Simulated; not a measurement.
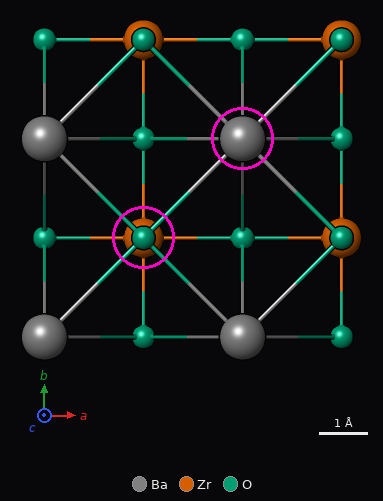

Perfect BaZrO₃. Style: ball-and-stick. Shown: the atoms within 5.4 Å of one point, in a slice 4.2 Å thick across the line of sight, along the c axis.

These are results of DFT, PBEsol, PAW, plane waves, not measurements. (plane-wave cutoff 420 eV; k-point mesh 1 × 1 × 1; mesh shifted by (0.25, 0.25, 0.25); collinear spin) Fermi-Dirac smearing of 0.01 eV. The axes drawn are those of the host's conventional cell.

A barium atom is replaced by yttrium and a zirconium atom is replaced by barium, the two sites 3.6 Å apart at the ringed places, in charge state 0. The supercell has 40 sites, and the atoms are relaxed at the host's cell.

> Predict the relaxed surroundings of the defect.

In the host the Ba atom has 12 O at 2.96 Å; the Y atom ends with 5 O at 2.19 to 2.47 Å. In the host the Zr atom has 6 O at 2.09 Å; the Ba atom ends with 6 O at 2.39 to 2.52 Å. Of the host's atoms, an oxygen atom moves furthest from its site, by 1.24 Å. The Y atom itself moves 0.35 Å from where it was put. The Ba atom itself moves 0.34 Å from where it was put. The cell's net moment is 1.00 μB.

The relaxed defect, seen from the same direction:

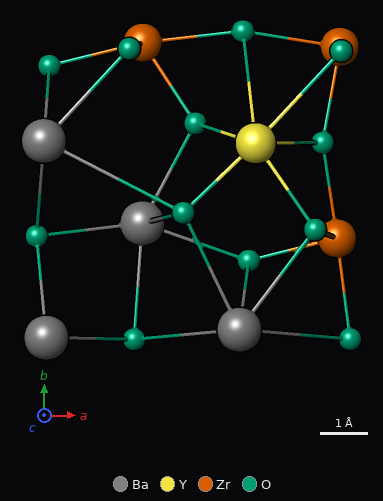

Limits of the set-up: the periodic images lie only 8.4 Å apart, so the values are limited by the cell's size.

Cost: the run behind this (40 atoms in its input, 3 SCF iterations) needed 5.4 min (wall time) on 7 threads of Arm Neoverse V2. The command was `dft run in.yaml --threads 7 --pin off --max-ram 13300MiB --runs-dir r --events-out ev --progress --plain`. The machine was shared with other jobs. The program was a development build.
